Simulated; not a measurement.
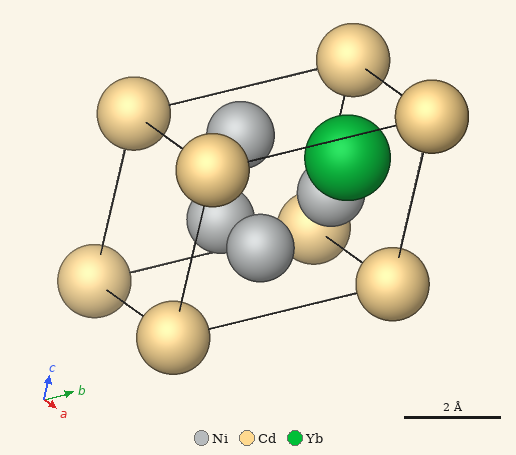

Structure drawing (spheres-only), viewed slightly off an axis. Thin lines show the simulation cell, with boundary atoms drawn in all their periodic places.

```
CELL_PARAMETERS angstrom
0.00000 3.47092 3.47092
3.47092 0.00000 3.47092
3.47092 3.47092 0.00000
ATOMIC_POSITIONS crystal
Ni 0.37413 0.37413 0.37413
Ni 0.87761 0.37413 0.37413
Ni 0.37413 0.37413 0.87761
Ni 0.37413 0.87761 0.37413
Cd 0.00000 0.00000 0.00000
Yb 0.75000 0.75000 0.75000
```

Computational set-up: DFT, PAW plane waves, PBE, cutoff 420 eV, a 6×6×6 grid in reciprocal space, Fermi-Dirac smearing of 0.1 eV, collinear spins.

What does a Bader analysis give?

Yb +1.30 e; Cd +0.09 e; Ni -0.35 e.

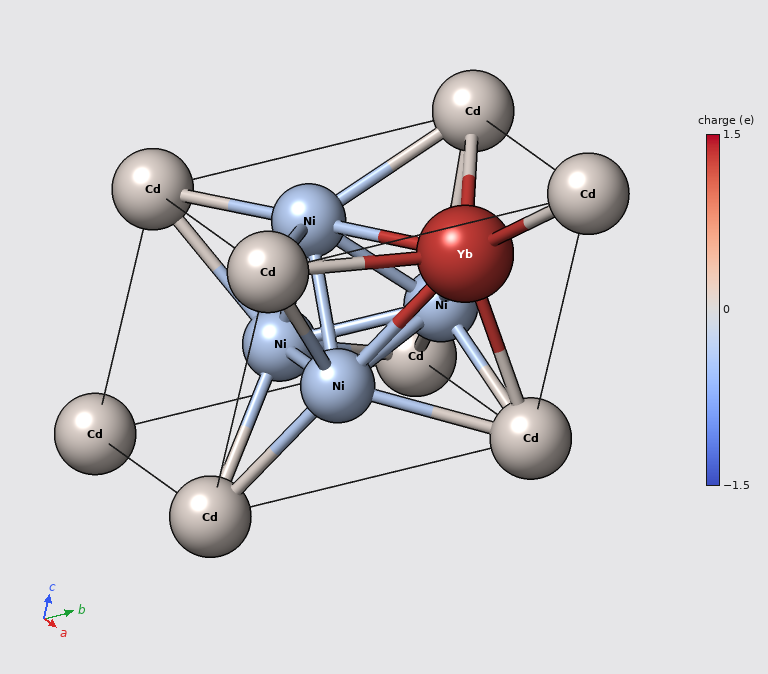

The atoms coloured by those charges.

Shown is a generated cell, made by putting these elements into a known structure type (the compound may or may not exist in this form), as it stood before any relaxation. It was run through an electronic-structure code as a DFT input.

At this level of theory the cell isn't at rest (compressed, at 5 GPa), so its distances can differ from those at equilibrium, the more so the softer the solid.

Cost: the run behind this (6 atoms in its input) took 1.9 min (wall time) on one thread (processor not recorded). Launch command: `dft run input.yaml --threads 1 --pin off --max-ram 2560MiB --backend cpu --events-out ev --progress --plain --runs-dir out`. The program was a development build.
